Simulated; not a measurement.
Band-structure calculation of MoTe$_{2}$ (part 2 of 2)

MoTe$_{2}$ (P6₃/mmc, 6 atoms in the cell); DFT, r2SCAN, plane waves, PAW, no spin polarisation; cutoff 500 eV, 12×12×2 k-mesh, fixed occupations. The structure was built on a prototype by a generator. The geometry comes from this level: r2scan-rvv10 (a point of a series of strains). It belongs to a series of runs on one base structure; here: hydrostatic strain -2.0%.

Geometry of the input (Å; fractional positions):
```
3.4713  0.0000  0.0000
-1.7356  3.0062  0.0000
0.0000  0.0000  13.8931
Mo 0.3333  0.6667  0.2500
Mo 0.6667  0.3333  0.7500
Te 0.6667  0.3333  0.3806
Te 0.6667  0.3333  0.1194
Te 0.3333  0.6667  0.8806
Te 0.3333  0.6667  0.6194
```

File rho_z.tsv, continued
```
11.191695	4.246839e-1
11.320335	3.822665e-1
11.448975	3.899595e-1
11.577615	4.605709e-1
11.706256	6.207524e-1
11.834896	8.653111e-1
11.963536	1.140145e0
12.092176	1.361105e0
12.220816	1.451117e0
12.349456	1.375308e0
12.478097	1.157963e0
12.606737	8.698804e-1
12.735377	5.948242e-1
12.864017	3.917554e-1
12.992657	2.713546e-1
13.121297	2.037580e-1
13.249938	1.563410e-1
13.378578	1.191688e-1
13.507218	9.187420e-2
13.635858	7.332274e-2
13.764498	6.266613e-2
```

File v_z.tsv
```
# z_ang	v_es[eV]	v_tot[eV]
# format = dft-planar-average/11
# xc	r2scan
# density_cutoff_ev	2000
# datasets	Mo=:simpson_from_first_knot:soft:shift=0	Te=:simpson_from_first_knot:soft:shift=0
# lattice	3.471288523	0.000000000	0.000000000
# lattice	-1.735644261	3.006224044	0.000000000
# lattice	0.000000000	0.000000000	13.893138527
# sites	6
# site	42	0.000000000	2.004149363	3.473284632
# site	42	1.735644261	1.002074681	10.419853895
# site	52	1.735644261	1.002074681	5.287684635
# site	52	1.735644261	1.002074681	1.658884629
# site	52	0.000000000	2.004149363	12.234253898
# site	52	0.000000000	2.004149363	8.605453892
0.000000	1.652531e1	1.063511e1
0.128640	1.643482e1	1.029669e1
0.257280	1.615694e1	9.564611e0
0.385921	1.565585e1	8.571411e0
0.514561	1.485886e1	7.123202e0
0.643201	1.355690e1	5.073701e0
0.771841	1.183326e1	2.568636e0
0.900481	1.027455e1	2.259483e-1
1.029121	9.437804e0	-1.340664e0
1.157762	9.535536e0	-1.957378e0
1.286402	1.042726e1	-1.670842e0
1.415042	1.169603e1	-8.588541e-1
1.543682	1.275597e1	-1.551661e-1
1.672322	1.308461e1	-3.694549e-2
1.800962	1.248133e1	-7.140577e-1
1.929603	1.117331e1	-1.962781e0
2.058243	9.665330e0	-3.323226e0
2.186883	8.470765e0	-4.225360e0
2.315523	7.896062e0	-4.499903e0
2.444163	7.898934e0	-4.268796e0
2.572803	7.994049e0	-4.053954e0
2.701444	7.473511e0	-4.731883e0
2.830084	5.956717e0	-6.607454e0
2.958724	3.797644e0	-9.262829e0
3.087364	1.573144e0	-1.192306e1
3.216004	-3.206239e-1	-1.406706e1
3.344644	-1.582107e0	-1.557219e1
3.473285	-2.026147e0	-1.616179e1
3.601925	-1.582107e0	-1.557219e1
3.730565	-3.206239e-1	-1.406706e1
3.859205	1.573144e0	-1.192306e1
3.987845	3.797644e0	-9.262829e0
4.116485	5.956717e0	-6.607454e0
4.245126	7.473511e0	-4.731883e0
4.373766	7.994049e0	-4.053954e0
4.502406	7.898934e0	-4.268796e0
4.631046	7.896062e0	-4.499903e0
4.759686	8.470765e0	-4.225360e0
4.888327	9.665330e0	-3.323226e0
5.016967	1.117331e1	-1.962781e0
5.145607	1.248133e1	-7.140577e-1
5.274247	1.308461e1	-3.694549e-2
5.402887	1.275597e1	-1.551661e-1
5.531527	1.169603e1	-8.588541e-1
5.660168	1.042726e1	-1.670842e0
5.788808	9.535536e0	-1.957378e0
5.917448	9.437804e0	-1.340664e0
6.046088	1.027455e1	2.259483e-1
6.174728	1.183326e1	2.568636e0
6.303368	1.355690e1	5.073701e0
6.432009	1.485886e1	7.123202e0
6.560649	1.565585e1	8.571411e0
6.689289	1.615694e1	9.564611e0
6.817929	1.643482e1	1.029669e1
6.946569	1.652531e1	1.063511e1
7.075209	1.643482e1	1.029669e1
7.203850	1.615694e1	9.564611e0
7.332490	1.565585e1	8.571411e0
7.461130	1.485886e1	7.123202e0
7.589770	1.355690e1	5.073701e0
7.718410	1.183326e1	2.568636e0
7.847050	1.027455e1	2.259483e-1
7.975691	9.437804e0	-1.340664e0
8.104331	9.535536e0	-1.957378e0
8.232971	1.042726e1	-1.670842e0
8.361611	1.169603e1	-8.588541e-1
8.490251	1.275597e1	-1.551661e-1
8.618891	1.308461e1	-3.694549e-2
8.747532	1.248133e1	-7.140577e-1
8.876172	1.117331e1	-1.962781e0
9.004812	9.665330e0	-3.323226e0
9.133452	8.470765e0	-4.225360e0
9.262092	7.896062e0	-4.499903e0
9.390733	7.898934e0	-4.268796e0
9.519373	7.994049e0	-4.053954e0
9.648013	7.473511e0	-4.731883e0
9.776653	5.956717e0	-6.607454e0
9.905293	3.797644e0	-9.262829e0
10.033933	1.573144e0	-1.192306e1
10.162574	-3.206239e-1	-1.406706e1
10.291214	-1.582107e0	-1.557219e1
10.419854	-2.026147e0	-1.616179e1
10.548494	-1.582107e0	-1.557219e1
10.677134	-3.206239e-1	-1.406706e1
10.805774	1.573144e0	-1.192306e1
10.934415	3.797644e0	-9.262829e0
11.063055	5.956717e0	-6.607454e0
11.191695	7.473511e0	-4.731883e0
11.320335	7.994049e0	-4.053954e0
11.448975	7.898934e0	-4.268796e0
11.577615	7.896062e0	-4.499903e0
11.706256	8.470765e0	-4.225360e0
11.834896	9.665330e0	-3.323226e0
11.963536	1.117331e1	-1.962781e0
12.092176	1.248133e1	-7.140577e-1
12.220816	1.308461e1	-3.694549e-2
12.349456	1.275597e1	-1.551661e-1
12.478097	1.169603e1	-8.588541e-1
12.606737	1.042726e1	-1.670842e0
12.735377	9.535536e0	-1.957378e0
12.864017	9.437804e0	-1.340664e0
12.992657	1.027455e1	2.259483e-1
13.121297	1.183326e1	2.568636e0
13.249938	1.355690e1	5.073701e0
13.378578	1.485886e1	7.123202e0
13.507218	1.565585e1	8.571411e0
13.635858	1.615694e1	9.564611e0
13.764498	1.643482e1	1.029669e1
```

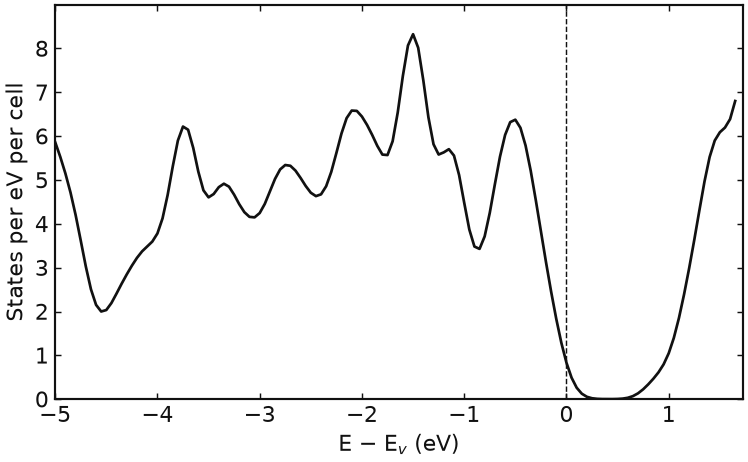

**Figure 1.** Density of states (the curve is built from the levels of the k mesh with Gaussians 0.3 eV wide, which also blur the band edges), with energies from the valence-band top. There is a gap of 0.87 eV on the k-point mesh. The curves stop near 1.7 eV above the Fermi level, where the computed bands end. Small ripples come from the finite k-point mesh.

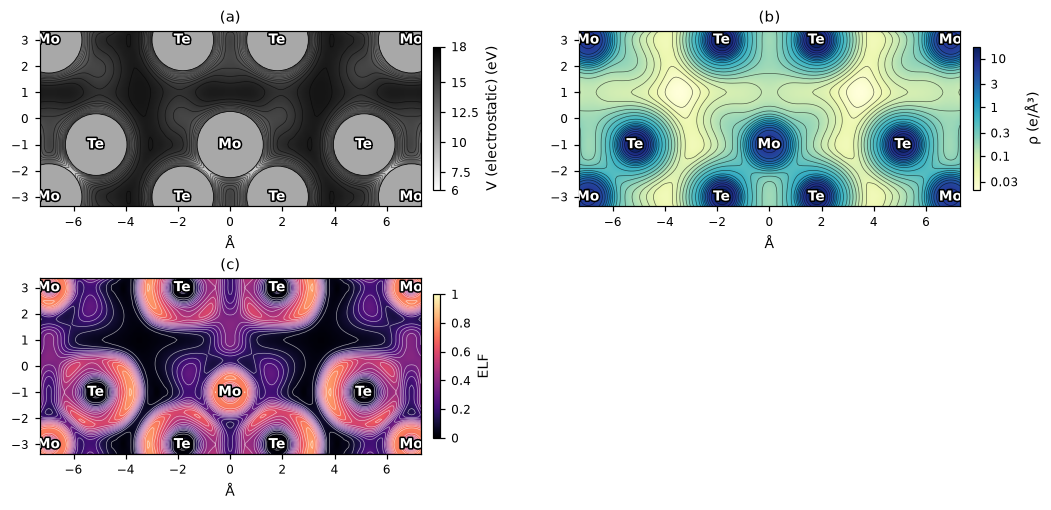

**Figure 2.** (a) electrostatic potential energy of an electron; (b) valence electron density; (c) ELF on the (110) plane of the conventional cell. Grey discs, where drawn, cover atomic cores. Atoms in the plane: Mo and Te. Te–Mo (2.70 Å): ρ at the midpoint is about 0.47 e/Å³; the ELF is about 0.55 at the midpoint. Away from the nuclei the density in this plane falls to 0.02 e/Å³ at its lowest. The strong features right at Mo lie inside the PAW spheres (semicore, d or f shells) and say nothing about bonding. Outside the cores the potential energy rises away from the atoms and is highest about 2.6 Å from the nearest atoms; outside the discs it spans about 11 eV, and its zero is arbitrary. Core electrons are frozen (PAW), so the fields are smoothed inside the atomic spheres.

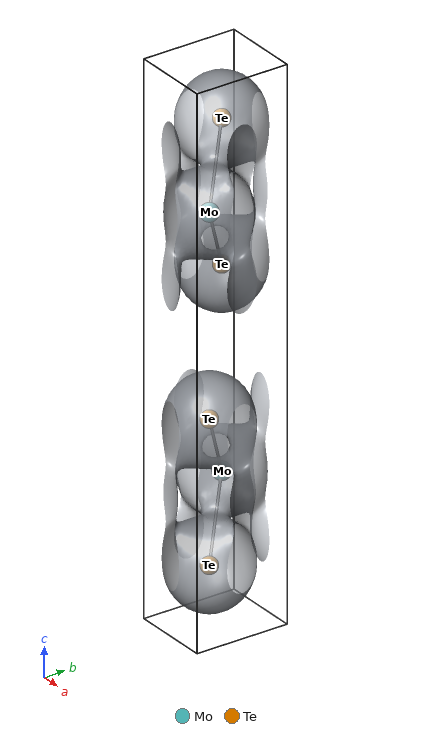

**Figure 3.** Isosurface of the valence pseudo-density at 0.4 e/Å³ (grey), seen slightly off an axis. Sticks mark near contacts. The outline is the cell set on symmetry axes. At this value the density is joined into sheets; it holds about 80 % of the electrons treated as valence (semicore included). On the grid the lowest density along these lines, outside the cores, is 0.46 e/Å³ (Te–Mo, 2.70 Å).

Summary

| quantity | value |
| --- | --- |
| outcome | converged |
| space group (tolerance 0.01 Å) | P6₃/mmc (194) |
| electrons treated | 92 |
| free energy | −37916.1146 eV |
| Fermi energy | 12.918 eV |
| gap on the k-point mesh | 0.87 eV |
| pressure | 4.46 GPa |
| largest force (length of the vector) | 0.036 eV/Å |
| wall time | 15 s (CPU time 28 s) |
| peak memory | 1 GiB |

Notes

Spin-orbit coupling is left out, which matters for Te.

Hardware used: 2 threads of AMD EPYC 7R13 (Zen 3). The host was shared with other jobs. The program was a development build.
